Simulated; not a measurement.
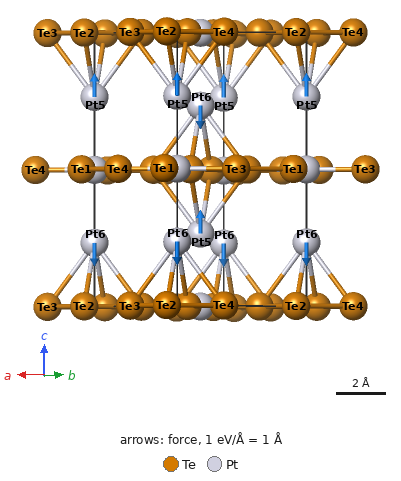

Starting geometry of solid Te4Pt3 (a generated structure, set up in I4/mmm) (coarse preliminary run) with the computed forces as blue arrows. Style: ball-and-stick. Shown: the conventional cell (2 times the calculation's cell), from a free direction. Lengths and directions refer to the drawn axes.

Computed with an electronic-structure code, DFT PBE, scalar-relativistic, plane waves, PAW. Set-up: plane-wave cutoff 420 eV; k-point mesh 4 × 4 × 4; occupations gaussian; smearing width 0.1 eV; no spin polarisation; cell and atoms relaxed; force threshold 0.04 eV/Å; at most 70 steps.

> What follows when this structure is relaxed?

It isn't relaxed: the largest force vector, on Pt atoms, is 0.98 eV/Å. The atoms end up moving mostly along the starting forces (cosine between the two patterns 0.95). The largest moves relative to the cell, 0.47 Å, are those of Pt atoms. By element the largest moves are Pt 0.47 Å, Te 0.04 Å. The volume changes by −5.7 %, with a = b 6.288 → 7.094 Å (+12.8 %), c 11.218 → 8.310 Å (−25.9 %). Some distances before and after: Pt–Te 3.278 → 2.699 Å, Te–Te 2.786 → 3.205 Å, Te–Te 3.501 → 3.889 Å, Pt–Pt 2.989 → 2.688 Å. Bond angles that change, for instance: Te–Pt–Te 73.9° → 114.2°, Pt–Te–Pt 106.1° → 65.8°, Pt–Te–Pt 126.9° → 147.1°. The space group stays I4/mmm (No. 139). The energy falls by 5.737 eV per cell of the calculation in 10 accepted moves (12 points after the start). Largest force component: 0.98 eV/Å at the start, 0.0069 eV/Å at the end. Pressure: 4.42 GPa at the start and 0.02 GPa at the end. The SCF was repeated twice at an unchanged geometry on a basis and grid sized afresh for the cell, which shifted the energy by 20.6 meV per cell of the calculation at most. The run took 2.6 min on 1 thread of Intel(R) Xeon(R) Platinum 8259CL CPU @ 2.50GHz (Skylake/Cascade Lake), on a shared host, peak memory 0.63 GiB.
